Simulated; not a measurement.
**What a change does: single-point calculation on Zr3Sn**

System: Zr3Sn (P1, 8 atoms in the cell).
Method of run 1: DFT with r2SCAN, PAW plane waves, no spin polarisation.

The structure is a generated one, with these elements put on the sites of a known structure type; it need not be a known phase. Text and figures count atoms from 1; the logs count them from 0 in places.

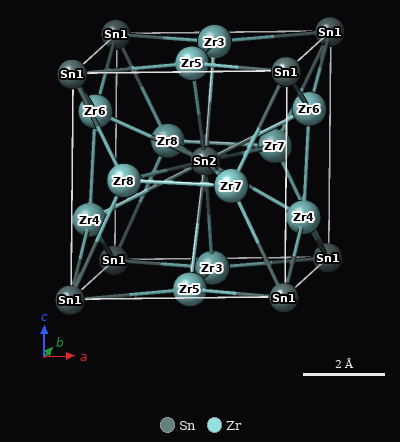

The structure (ball-and-stick view of the cell of the calculation, set on other vectors, seen slightly off an axis; atoms are numbered from 1 in the order of the input).

### The input, run 1
```yaml
crystal:
  lattice:
    - [5.50021383, 0.13267626, -0.04858923]
    - [0.13267626, 5.67001222, -0.12762068]
    - [-0.04858923, -0.12762068, 5.40883428]
  atoms:
    - { symbol: Sn, position: [0.001836, 0.00385, 0.996059] }
    - { symbol: Sn, position: [0.49496, 0.483565, 0.518967] }
    - { symbol: Zr, position: [0.250207, 0.997963, 0.507375] }
    - { symbol: Zr, position: [0.487598, 0.73818, 0.980079] }
    - { symbol: Zr, position: [0.739842, 0.007634, 0.502636] }
    - { symbol: Zr, position: [0.500614, 0.256882, 0.004375] }
    - { symbol: Zr, position: [0.011874, 0.504428, 0.746399] }
    - { symbol: Zr, position: [0.973636, 0.481904, 0.23748] }
kpoints:
  mp_grid: { grid: [4, 3, 4], shift: [0.0, 0.0, 0.0] }
magnetization:
  spin_polarized: false
scf:
  occupations: { method: fermi_dirac }
hamiltonian:
  pseudopotentials: { kind: paw }
  xc: r2scan
basis:
  ecutwfc: 500
output:
  forces: true
  stress: true
  eigenvalues: true
```

Command:
```bash
dft run input.yaml --threads 1 --pin off --max-ram 2560MiB --backend cpu --events-out ev --progress --plain --runs-dir out
```

Hardware: 1 thread of Intel Xeon (Granite Rapids), 192 GiB of memory available, shared host.

### Output, shortened to warnings, some set-up lines, iterations and results (run 1)
```
Basis set: ecut = 500 eV, 4251 PW (Γ), exchange–correlation on 180×180×160 points (64 copies of the dense FFT grid, shifted against one another)
Symmetry: 1 space group operations
k-points: 26 of 48 (time reversal used)
Initial density: superposition of atomic densities (neutral atoms: chi_scale 0, normalization atom), corrected by the library's trained network
[...]
SCF iter   1: F=—  HF=-37249.673084 eV  |F-HF|=—  |Δ(HF+E_count)|=         —  Δρ=6.60e-3  dr2=4.96e-2  dr2_τ=6.83e-2  ethr=1.77e-3  ⟨swp⟩=6.6  Hψ=5689  notcnv=0
SCF iter   2: F=—  HF=-37249.929025 eV  |F-HF|=—  |Δ(HF+E_count)|=   2.56e-1  Δρ=4.30e-3  dr2=2.37e-2  dr2_τ=8.44e-4  ethr=4.96e-5  ⟨swp⟩=2.0  Hψ=3352  notcnv=0  defer=2
SCF iter   3: F=—  HF=-37249.934288 eV  |F-HF|=—  |Δ(HF+E_count)|=   5.26e-3  Δρ=6.87e-4  dr2=7.77e-4  dr2_τ=2.93e-4  ethr=2.37e-5  ⟨swp⟩=2.0  Hψ=2724  notcnv=0  defer=2
SCF iter   4: F=—  HF=-37249.934773 eV  |F-HF|=—  |Δ(HF+E_count)|=   4.85e-4  Δρ=3.02e-4  dr2=1.65e-4  dr2_τ=1.16e-5  ethr=7.77e-7  ⟨swp⟩=2.1  Hψ=2131  notcnv=0  defer=2
SCF iter   5: F=—  HF=-37249.934836 eV  |F-HF|=—  |Δ(HF+E_count)|=   6.34e-5  Δρ=1.06e-4  dr2=3.68e-5  dr2_τ=4.84e-6  ethr=1.65e-7  ⟨swp⟩=2.0  Hψ=1993  notcnv=0  defer=2
SCF iter   6: F=—  HF=-37249.934715 eV  |F-HF|=—  |Δ(HF+E_count)|=   1.21e-4  Δρ=3.01e-5  dr2=1.85e-6  dr2_τ=1.72e-7  ethr=3.68e-8  ⟨swp⟩=2.0  Hψ=1944  notcnv=0  defer=2
SCF iter   7: F=—  HF=-37249.934716 eV  |F-HF|=—  |Δ(HF+E_count)|=   4.10e-7  Δρ=1.27e-5  dr2=3.22e-7  dr2_τ=1.76e-8  ethr=1.85e-9  ⟨swp⟩=2.5  Hψ=3065  notcnv=0  defer=2
SCF iter   8: F=-37249.934716 eV  HF=-37249.934716 eV  |F-HF|=7.44e-9  |Δ(HF+E_count)|=   7.53e-8  Δρ=5.59e-6  dr2=5.89e-8  dr2_τ=3.38e-9  ethr=1.00e-10  ⟨swp⟩=6.7  Hψ=5479  …
SCF 1 converged in 8 iterations: F = -37249.934716 eV  dr2 = 5.89e-8
SCF converged after 8 iterations
Free energy (F): -37249.934716 eV
Harris-Foulkes:  -37249.934716 eV  (|F-HF|=7.44e-9)
Internal energy: -37249.630479 eV  (E = F + TS)
E sigma→0 (E₀):  -37249.782597 eV
Entropy (-TS):   -0.304237 eV (-38.030 meV/atom)
Fermi energy:    15.304466 eV
--- Per-component energies (eV) ---
  E_band       = -582.392008
  E_kinetic    = 2391.288497
  E_local      = -4893.372139  (includes V_loc(G=0)·N_el)
  E_nonlocal   = 419.138761
  E_hartree    = 2062.088819
  E_xc         = -1688.833315
  E_vxc        = -1484.964227  (∫ρ·V_xc dr)
  E_paw        = -26153.616857  (= ΣΔE_a)
  E_vpaw       = -1227.550294  (= ΣTr[D̂ρ^β])
  E_aug_tail   = 0.000060  (compensation charges beyond the density's cutoff)
  E_vtau       = 88.892699  (kinetic-family band-sum trace: ∫τ·v_τ [+ j·A + Jᵃ·Aᵃ] dr)
  E_ewald      = -9386.806495
  E_core_change = 0.482190  (= ΣΔE_core)
  E_smearing   = -0.304237  (= −TS)
  E_closure    = -0.000000  (closes the sum)
  Σ components = -37249.934716   (vs F -37249.934716, Δ=0.00e0)
--- Forces (eV/Å), atoms counted from 1 ---
  atom   1  Sn    -0.30573219    -0.40771254     0.24733721
  atom   2  Sn     0.02423472     0.49647791    -1.43866381
  atom   3  Zr    -0.24726632    -0.14564354    -0.48625157
  atom   4  Zr     0.57296259     1.19108321     1.27160932
  atom   5  Zr     0.49435371    -0.74996090    -0.25564231
  atom   6  Zr    -0.42533602    -0.97135032     0.03152848
  atom   7  Zr    -0.80117632    -0.26144904    -0.00222910
  atom   8  Zr     0.68796413     0.84857900     0.63228702
  max |Σ_I F_I| component: 2.47e-5 eV/Å
--- Stress (GPa, compression-positive) ---
        8.182947      -2.630498       0.158169
       -2.630498       5.523582       3.162783
        0.158169       3.162783      12.265918
  P = ⅓ Tr σ = 8.6575 GPa (86.575 kbar)
```

For run 2 the input was changed thus:
```diff
-  occupations: { method: fermi_dirac }
+  occupations: { method: methfessel_paxton, width: 0.3 }
+  dispersion: d4
```

How does run 2 compare with run 1?

The total energies belong to different models, so their difference says nothing on which is more stable or more accurate. The pressure goes from 8.66 to 7.82 GPa. The number of SCF iterations is the same.

### Output, shortened to warnings, some set-up lines, iterations and results (run 2)
```
Basis set: ecut = 500 eV, 4251 PW (Γ), exchange–correlation on 180×180×160 points (64 copies of the dense FFT grid, shifted against one another)
Symmetry: 1 space group operations
k-points: 26 of 48 (time reversal used)
Initial density: superposition of atomic densities (neutral atoms: chi_scale 0, normalization atom), corrected by the library's trained network
[...]
SCF iter   1: F=—  HF=-37250.276019 eV  |F-HF|=—  |Δ(HF+E_count)|=         —  Δρ=6.77e-3  dr2=5.36e-2  dr2_τ=6.81e-2  ethr=1.77e-3  ⟨swp⟩=6.1  Hψ=5383  notcnv=0
SCF iter   2: F=—  HF=-37250.531726 eV  |F-HF|=—  |Δ(HF+E_count)|=   2.56e-1  S|Δr|=    0.00e0  Δρ=4.40e-3  dr2=2.54e-2  dr2_τ=8.73e-4  ethr=5.36e-5  ⟨swp⟩=2.0  Hψ=3116  …
SCF iter   3: F=—  HF=-37250.537136 eV  |F-HF|=—  |Δ(HF+E_count)|=   5.41e-3  S|Δr|=    0.00e0  Δρ=7.11e-4  dr2=8.03e-4  dr2_τ=2.92e-4  ethr=2.54e-5  ⟨swp⟩=2.0  Hψ=2698  …
SCF iter   4: F=—  HF=-37250.537655 eV  |F-HF|=—  |Δ(HF+E_count)|=   5.19e-4  S|Δr|=    0.00e0  Δρ=3.17e-4  dr2=1.78e-4  dr2_τ=1.07e-5  ethr=8.03e-7  ⟨swp⟩=2.1  Hψ=2101  …
SCF iter   5: F=—  HF=-37250.537727 eV  |F-HF|=—  |Δ(HF+E_count)|=   7.15e-5  S|Δr|=    0.00e0  Δρ=1.03e-4  dr2=3.44e-5  dr2_τ=4.68e-6  ethr=1.78e-7  ⟨swp⟩=2.0  Hψ=1964  …
SCF iter   6: F=—  HF=-37250.537604 eV  |F-HF|=—  |Δ(HF+E_count)|=   1.23e-4  S|Δr|=    0.00e0  Δρ=3.30e-5  dr2=2.05e-6  dr2_τ=1.84e-7  ethr=3.44e-8  ⟨swp⟩=2.0  Hψ=1923  …
SCF iter   7: F=—  HF=-37250.537604 eV  |F-HF|=—  |Δ(HF+E_count)|=   4.24e-7  S|Δr|=    0.00e0  Δρ=1.33e-5  dr2=2.95e-7  dr2_τ=9.28e-9  ethr=2.05e-9  ⟨swp⟩=2.2  Hψ=2711  …
SCF iter   8: F=-37250.537604 eV  HF=-37250.537604 eV  |F-HF|=1.48e-9  |Δ(HF+E_count)|=   1.11e-7  S|Δr|=    0.00e0  Δρ=5.23e-6  dr2=5.70e-8  dr2_τ=3.90e-9  ethr=1.00e-10  …
SCF 1 converged in 8 iterations: F = -37250.537604 eV  dr2 = 5.70e-8
SCF converged after 8 iterations
Stability not checked: this state was not tested for a lower state beside it, because cold or Methfessel-Paxton smearing, or corrected tetrahedra, fill the levels in a way that the test cannot read (fill_not_monotonic; see scf.lower_state_search)
Free energy (F): -37250.537604 eV
Harris-Foulkes:  -37250.537604 eV  (|F-HF|=1.48e-9)
Internal energy: -37250.527733 eV  (E = F + TS)
E sigma→0 (E₀):  -37250.535136 eV
Entropy (-TS):   -0.009871 eV (-1.234 meV/atom)
Fermi energy:    15.309962 eV
--- Per-component energies (eV) ---
  E_band       = -582.689770
  E_kinetic    = 2391.061681
  E_local      = -4893.115611  (includes V_loc(G=0)·N_el)
  E_nonlocal   = 419.098725
  E_hartree    = 2061.932267
  E_xc         = -1688.833593
  E_vxc        = -1484.957596  (∫ρ·V_xc dr)
  E_paw        = -26153.594110  (= ΣΔE_a)
  E_vpaw       = -1227.525795  (= ΣTr[D̂ρ^β])
  E_aug_tail   = 0.000060  (compensation charges beyond the density's cutoff)
  E_vtau       = 88.888074  (kinetic-family band-sum trace: ∫τ·v_τ [+ j·A + Jᵃ·Aᵃ] dr)
  E_ewald      = -9386.806495
  E_disp       = -0.752847  (pairwise vdW)
  E_core_change = 0.482190  (= ΣΔE_core)
  E_smearing   = -0.009871  (= −TS)
  E_closure    = -0.000000  (closes the sum)
  Σ components = -37250.537604   (vs F -37250.537604, Δ=0.00e0)
--- Forces (eV/Å), atoms counted from 1 ---
  atom   1  Sn    -0.30733745    -0.40475415     0.24848253
  atom   2  Sn     0.02436611     0.49591591    -1.43534434
  atom   3  Zr    -0.24987637    -0.13561641    -0.48431462
  atom   4  Zr     0.59061644     1.20388950     1.26436182
  atom   5  Zr     0.49606391    -0.75295611    -0.24046582
  atom   6  Zr    -0.44215997    -0.97999203     0.01277246
  atom   7  Zr    -0.81921507    -0.27504711     0.00793372
  atom   8  Zr     0.70754697     0.84857561     0.62654554
  max |Σ_I F_I| component: 2.87e-5 eV/Å
--- Stress (GPa, compression-positive) ---
        7.354923      -2.594515       0.167931
       -2.594515       4.742478       3.130462
        0.167931       3.130462      11.368594
  P = ⅓ Tr σ = 7.8220 GPa (78.220 kbar)
```

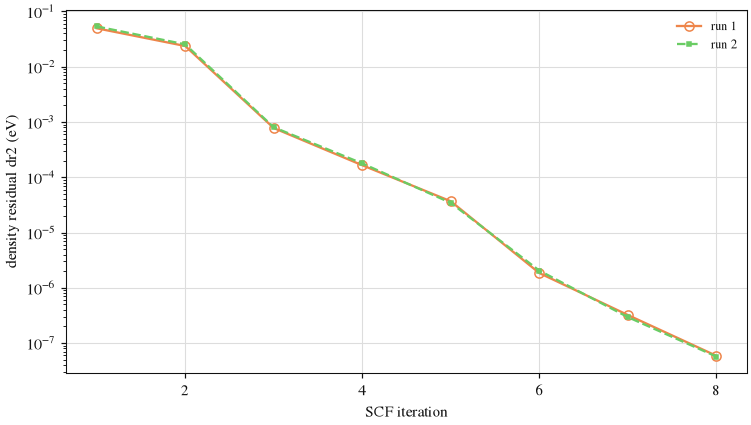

Convergence of the two runs: density residual dr2 against the SCF iteration. Run 1 takes 8 iterations in all, and run 2 takes 8.

### The two runs side by side

| quantity | run 1 | run 2 |
| --- | --- | --- |
| outcome | converged | converged |
| free energy per atom (eV) | −4656.2418 | −4656.3172 |
| energy per atom, smearing taken to zero (eV) | −4656.2228 | −4656.3169 |
| pressure (GPa) | 8.66 | 7.82 |
| largest force (eV/Å) | 1.834 | 1.843 |
| SCF iterations | 8 | 8 |
| irreducible k-points | 26 | 26 |
| plane waves at Γ | 4251 | 4251 |
| wall time (shared host) | 29 s | 32 s |

For run 2: These settings are looser than, or depart from, a standard set-up, so the numbers are not reference values for this system.
